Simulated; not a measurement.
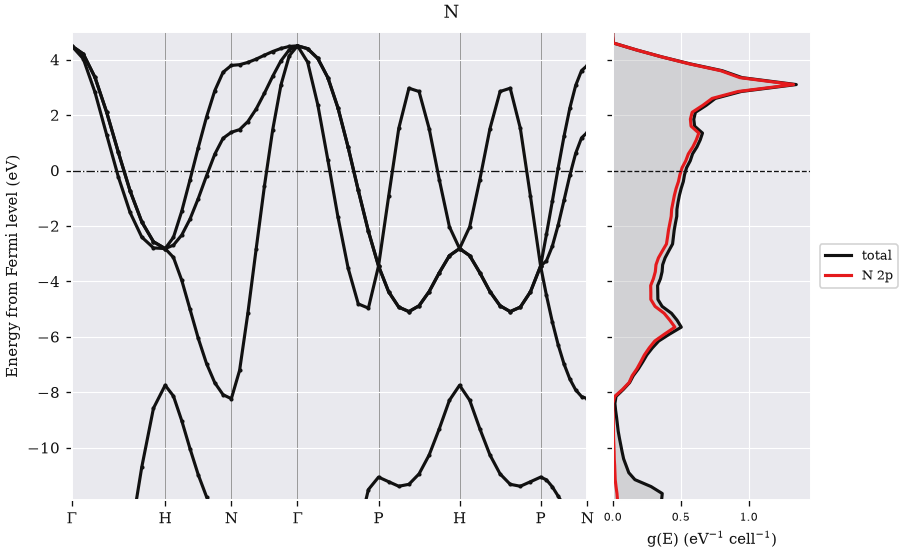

Band structure and density of states. Energies are counted from the Fermi level. The path runs straight from each named point to the next. The partial curves are projected on Löwdin-orthogonalised atomic shells.

> Which Bravais lattice do the labels of the path belong to?

A body-centred cubic lattice: the path Γ–H–N–Γ–P–H–P–N runs through the special points of its Brillouin zone.

The material is N, space group Im-3m, 1 atom in the cell.

Method: DFT with PBE, PAW plane waves, no spin polarisation, 19×19×19 k mesh, 420 eV cutoff.

> Does this material conduct, going by its bands?

A metal: 3 bands cross the Fermi level along this path.

> Which states dominate at the Fermi level?

By projected weight, the states within 0.3 eV of the Fermi level are N 2p almost alone.

The structure was built from a prototype or by substitution, so it need not be a known phase. The electron count is odd and the run has no spin polarisation, so a magnetic state may lie lower.

Cost: the run behind this took 4.8 s of wall time on one thread (processor not recorded). The program was a development build.
